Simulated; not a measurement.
System: AlAs.

Input

```
crystal:
  lattice:
    - [0.0, 2.8247300147, 2.8524003854]
    - [2.8247300147, 0.0, 2.8524003854]
    - [2.8247300147, 2.8247300147, 0.0]
  atoms:
    - { symbol: Al, position: [0.0, 0.0, 0.0] }
    - { symbol: As, position: [0.25, 0.25, 0.25] }
kpoints:
  mp_grid: { grid: [6, 6, 6] }
  band_path:
    path:
      - [0.0, 0.0, 0.0]
      - [-0.5, -0.5, 0.0]
      - [-0.375, -0.375, 0.25]
      - [-0.375, 0.0, 0.375]
      - [0.0, 0.0, 0.5]
      - [-0.5, -0.25, 0.25]
      - [0.0, 0.5, 0.5]
    npoints: 1
hamiltonian:
  xc: hse06
scf:
  occupations: { method: fixed }
  n_extra_bands: 4
output:
  forces: true
  stress: true
  eigenvalues: true
  write_density: true
  write_potential: true
  elf: true
  volumetric_format: npy
```

Launched as:

```sh
dft run input.yaml --threads 2 --pin off --max-ram 2211MiB --backend cpu --events-out ev --progress --plain --runs-dir out
```

Below, planes, directions and counts refer to the conventional cell (a = 3.99 Å, b = 3.99 Å, c = 5.70 Å, α = 90.00°, β = 90.00°, γ = 90.00°).

Space group I-4m2; started from the zincblende prototype, which need not be the ambient phase; changed on purpose from its base cell (epitaxial xy strain -0.5%).

Level of theory: DFT, HSE06, plane waves, PAW.

**Predict the valence pseudo-density and electron localisation function between the atoms.**

Al–As (2.45 Å): ρ is about 0.49 e/Å³ halfway; the ELF peaks at about 0.95 between the atoms: a shared electron pair.

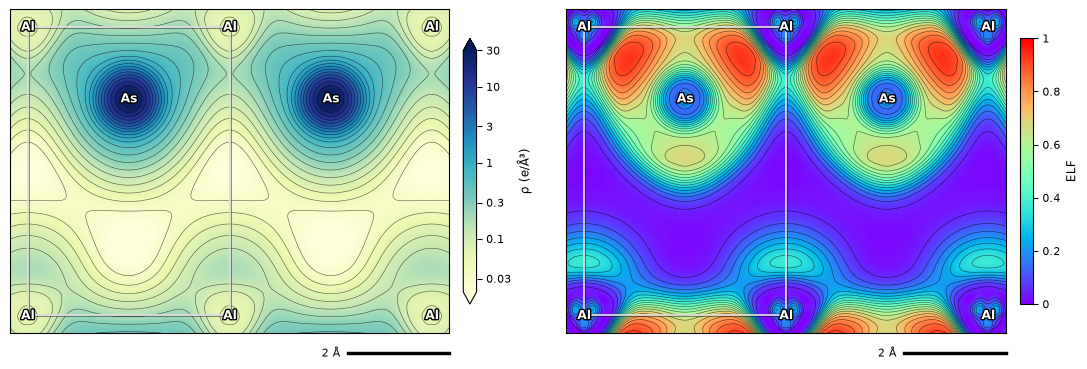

Computed valence pseudo-density and electron localisation function on the (100) plane of the conventional cell, in this order. 

Core electrons are frozen (PAW), and the valence fields are smoothed inside the atomic spheres.

Cost: the HSE06 single point behind this (2 atoms in its input) took 47 s of wall time on 2 threads of Intel Xeon Platinum 8559C (Emerald Rapids). The host was shared, and the program was a development build.
